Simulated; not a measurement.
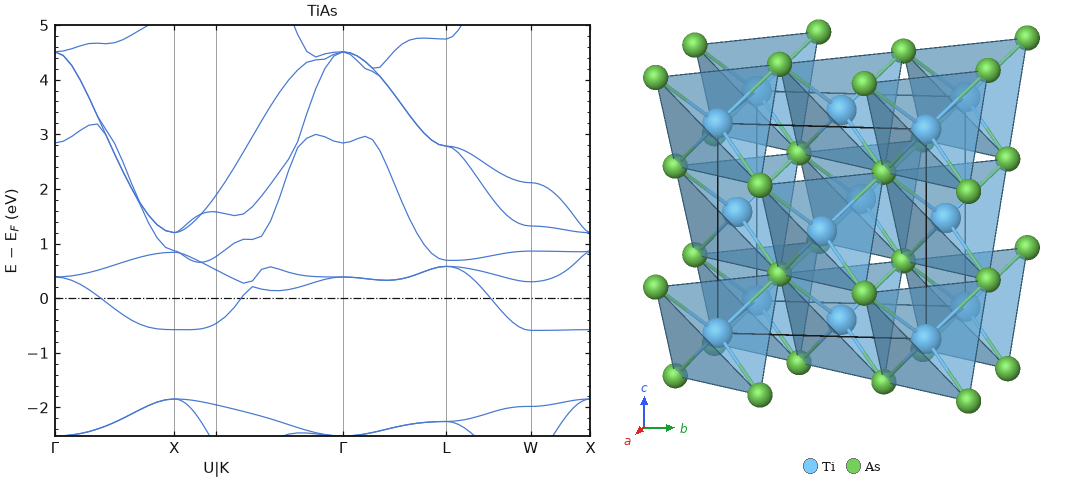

Band structure, beside the structure. Energies are counted from the Fermi level.

The material is TiAs, space group F-43m, 2 atoms in the cell, zincblende type.

Method: DFT PBE, scalar-relativistic, plane waves, PAW, no spin polarisation, 12×12×12 k mesh.

Metal, semiconductor or insulator?

A metal: 1 band crosses the Fermi level along this path.

On which lines of the path do bands cross the Fermi level?

Bands cross the Fermi level on Γ–X, K–Γ and L–W, and not on X–U, Γ–L and W–X.

The structure was built from a prototype or by substitution, so it need not be a known phase.

Cost: the PBE single point behind this (2 atoms in its input) took 25 s of wall time on 2 threads of Arm Neoverse V2, with a peak memory of 0.4 GiB. The host was shared with other jobs. The program was a development build.
